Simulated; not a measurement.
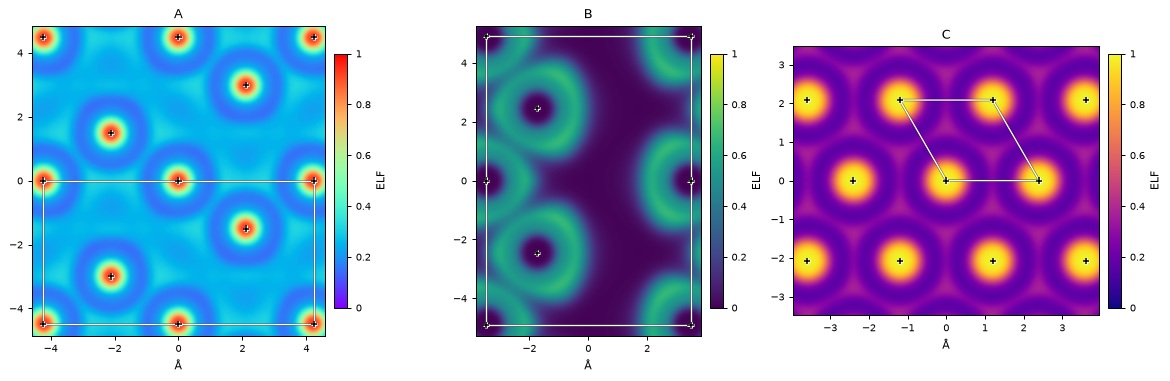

The ELF of 3 systems, each on a plane through atoms (crosses mark nuclei in the plane).

Computed with DFT, r2SCAN, plane waves (500 eV) with PAW, scalar-relativistic.

System 1: Te, the (110) plane of the conventional cell. Space group Fd-3m; set up as Te, diamond; a generated structure, not necessarily the stable one; changed on purpose from its base cell (volume × 0.92); computed pressure about 3 GPa in this cell.

```yaml
crystal:
  lattice:
    - [6.94893, 0.00000, 0.00000]
    - [0.00000, 6.94893, 0.00000]
    - [0.00000, 0.00000, 6.94893]
  atoms:
    - { symbol: Te, position: [0.75000, 0.25000, 0.25000] }
    - { symbol: Te, position: [0.25000, 0.75000, 0.25000] }
    - { symbol: Te, position: [0.25000, 0.25000, 0.75000] }
    - { symbol: Te, position: [0.75000, 0.75000, 0.75000] }
    - { symbol: Te, position: [0.50000, 0.00000, 0.00000] }
    - { symbol: Te, position: [0.00000, 0.50000, 0.00000] }
    - { symbol: Te, position: [0.00000, 0.00000, 0.50000] }
    - { symbol: Te, position: [0.50000, 0.50000, 0.50000] }
```

System 2: Cu, the (110) plane of the conventional cell. Space group P6₃/mmc; set up as Cu, dhcp; a generated structure, not necessarily the stable one; changed on purpose from its base cell (volume × 1.08); computed pressure about −10 GPa in this cell; computed without spin polarisation.

```yaml
crystal:
  lattice:
    - [2.59600, 0.00000, 0.00000]
    - [-1.29800, 2.24820, 0.00000]
    - [0.00000, 0.00000, 8.47644]
  atoms:
    - { symbol: Cu, position: [0.00000, 0.00000, 0.00000] }
    - { symbol: Cu, position: [0.00000, 0.00000, 0.50000] }
    - { symbol: Cu, position: [0.33333, 0.66667, 0.25000] }
    - { symbol: Cu, position: [0.66667, 0.33333, 0.75000] }
```

System 3: Co, the (001) plane of the conventional cell. Space group P6₃/mmc; set up as Co, dhcp; a generated structure, not necessarily the stable one; changed on purpose from its base cell (volume × 0.92); computed pressure about 23 GPa in this cell; spin-polarised.

```xyz
4
Lattice="2.4038 0.0000 0.0000 -1.2019 2.0817 0.0000 0.0000 0.0000 7.8609" Properties=species:S:1:pos:R:3 pbc="T T T"
Co    0.0000    0.0000    0.0000
Co    0.0000    0.0000    3.9305
Co    0.0000    1.3878    1.9652
Co    1.2019    0.6939    5.8957
```

Which map belongs to which system?

Answer. Panel A is system 2, Cu: the plane holds Cu. Cu–Cu (2.60 Å): the ELF is about 0.20 at the midpoint: no localised pair shows between them. Panel B is system 1, Te: the plane holds Te. Te–Te (3.01 Å): the ELF is about 0.45 at the midpoint. Panel C is system 3, Co: the plane holds Co. Co–Co (2.40 Å): the ELF is about 0.25 at the midpoint; no shared electron pair shows on this line.

Timing: 3 timed runs behind this (r2SCAN equation of state; inputs of 2 to 4 atoms) took 16 s to 2.3 min of wall time each, on one thread of Intel Xeon Platinum 8259CL (Skylake/Cascade Lake). Launch command: `dft run input.yaml --threads 1 --pin off --max-ram 3584MiB --backend cpu --events-out ev --progress --plain --runs-dir out`. The hosts were shared, and the program was a development build.
